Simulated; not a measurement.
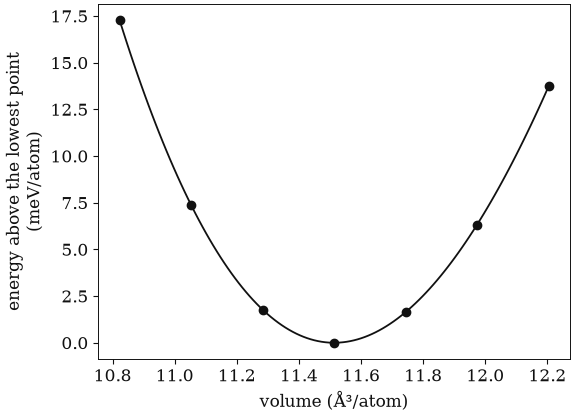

The figure shows the energy above the lowest point against volume.

Calculation (development build): equation of state of a cubic crystal from periodic Kohn-Sham density functional theory without spin, third-order Birch-Murnaghan fit to the free energies; pressure corrected for the finite basis. Level: PBE.

For which of these solids was it computed?
A. Nb, Fm-3m (No. 225)
B. Cu₂O, Fm-3m (No. 225)
C. CdO₂, Fm-3m (No. 225)
D. W, Im-3m (No. 229)

Answer. B, Cu₂O: energy above the lowest point from 0.0 meV/atom to 17.3 meV/atom, V0 11.51 Å³/atom, B0 119 GPa. The others give: CdO₂, energy above the lowest point from 0.0 meV/atom to 17.2 meV/atom, V0 12.85 Å³/atom, B0 105 GPa; W, energy above the lowest point from 0.0 meV/atom to 59.9 meV/atom, V0 16.14 Å³/atom, B0 303 GPa; Nb, energy above the lowest point from 0.0 meV/atom to 38.3 meV/atom, V0 18.77 Å³/atom, B0 164 GPa.

For CdO₂, limits of the calculation: cubic model structure, not the ambient form; no spin polarisation, a magnetic state may lie lower.

For Cu₂O, limits of the calculation: cubic model structure, not the ambient form; modest k-mesh, values are not fully converged in k.

For Nb, limits of the calculation: cubic model structure, not the ambient form; modest k-mesh, values are not fully converged in k.
